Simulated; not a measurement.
The input:

```
crystal:
  lattice:
    - [0.0, 4.613211, 4.613211]
    - [4.613211, 0.0, 4.613211]
    - [4.613211, 4.613211, 0.0]
  atoms:
    - { symbol: K, position: [0.75, 0.75, 0.75] }
    - { symbol: K, position: [0.25, 0.25, 0.25] }
    - { symbol: K, position: [0.0, 0.0, 0.0] }
    - { symbol: Ga, position: [0.5, 0.5, 0.5] }
    - { symbol: F, position: [0.2965, 0.7035, 0.7035] }
    - { symbol: F, position: [0.7035, 0.2965, 0.7035] }
    - { symbol: F, position: [0.7035, 0.2965, 0.2965] }
    - { symbol: F, position: [0.2965, 0.7035, 0.2965] }
    - { symbol: F, position: [0.7035, 0.7035, 0.2965] }
    - { symbol: F, position: [0.2965, 0.2965, 0.7035] }
  symmetry: { tolerance: 0.0003 }
kpoints:
  mp_grid: { grid: [5, 5, 5], shift: [0, 0, 0] }
  band_path:
    path:
      - [0.0, 0.0, 0.0]
      - [0.5, 0.0, 0.5]
      - [0.625, 0.25, 0.625]
      - [0.375, 0.375, 0.75]
      - [0.0, 0.0, 0.0]
      - [0.5, 0.5, 0.5]
      - [0.5, 0.25, 0.75]
      - [0.5, 0.0, 0.5]
    npoints: 8
magnetization:
  spin_polarized: false
scf:
  occupations: { method: fermi_dirac }
  lower_state_search: "off"
  max_iter: 200
hamiltonian:
  pseudopotentials: { kind: paw }
  xc: pbe
basis:
  ecutwfc: 420
  fft_grid_basis: typed
output:
  forces: true
  stress: true
  eigenvalues: true
  bader: true
  populations: true
  elf: true
  write_potential: true
  volumetric_format: npy
  dos:
    e_range: [-12, 8]
    de: 0.05
    projected: { site_lists: { F: [F], Ga: [Ga], K: [K] } }
checkpoint:
  read: saved_state
```

What Bader charges does it give?

The Bader charges are Ga +2.12 e, K +0.91 e and F −0.81 e. Summed over the cell, K gives up most (2.7 e) and F takes most (4.9 e). K has the largest basins, 24.0 Å³ on average, and Ga the smallest, 6.4 Å³.

The structure was built from a prototype or by substitution, so it need not be a known phase. The atoms aren't at rest in this cell (largest force 1.3 eV/Å), so the relaxed material can differ.

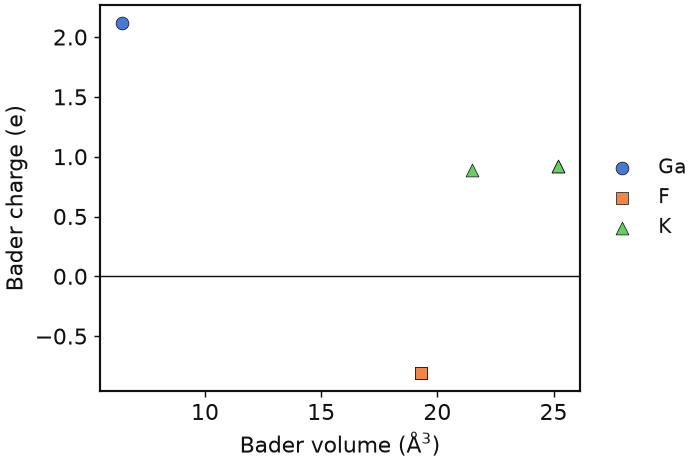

Bader charges of the atoms (positive: electrons lost), against the volumes of their basins.

Run time: the run behind this (10 atoms in its input) needed 59 s on one thread (processor not recorded). The program was a development build.
